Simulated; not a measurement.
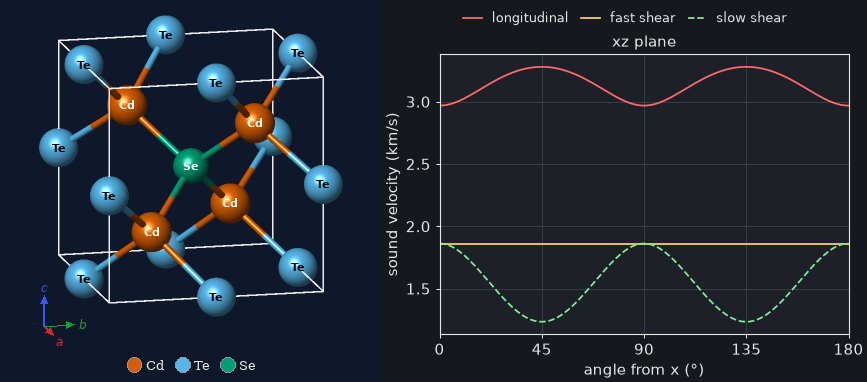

Figure. Sound velocities against the direction of travel in the xz plane, from the elastic constants and the density for Cd₄Te₃Se, space group P-43m (No. 215) (cell built by us, not taken from a database). The cell is drawn beside the plot.

Along x the longitudinal wave runs at 2.97 km/s and the transverse ones at 1.86 and 1.86 km/s, the same along y and z; along x + y they run at 3.28, 1.86 and 1.23 km/s (density 5.48 g/cm³). Over all directions E runs from 23 to 49 GPa, a ratio of 2.1. E is 23 GPa along x, y and z alike, and 49 GPa along the body diagonal x + y + z. The Hill averages are K = 37 GPa and G = 14 GPa, Poisson's ratio 0.34; K/G = 2.72.

How it was computed, with an electronic-structure code: elastic stress-strain coefficients at zero temperature from small strains of the given cell, Voigt order xx yy zz yz xz xy, Cartesian axes of the cell vectors; plane waves with PAW datasets, Γ-centred k mesh. Level: PBE, no spin polarisation.

wave cutoff 420 eV; k mesh 6×6×6; occupations fixed; ions relaxed; strain amplitude 0.002.

Starting cell:
```
CELL_PARAMETERS angstrom
6.51343 0.00000 0.00000
0.00000 6.51343 0.00000
0.00000 0.00000 6.51343
ATOMIC_POSITIONS crystal
Cd 0.25863 0.74137 0.25863
Cd 0.25863 0.25863 0.74137
Cd 0.74137 0.74137 0.74137
Cd 0.74137 0.25863 0.25863
Te 0.50000 0.00000 0.00000
Te 0.00000 0.00000 0.50000
Te 0.00000 0.50000 0.00000
Se 0.50000 0.50000 0.50000
```

Limits of the calculation: a crossing between the sampled k points may be missed.

Cost: a run of the PBE elastic-constant calculation behind this (8 atoms in its input) took 6.2 min on 4 threads of Intel Xeon 6975P-C (Granite Rapids), with a peak memory of 2.3 GiB. Command: `dft run input.yaml --threads 4 --pin off --max-ram 8192MiB --backend cpu --events-out ev --progress --plain --runs-dir out`. The host was shared, so the time is rough. The program was a development build.
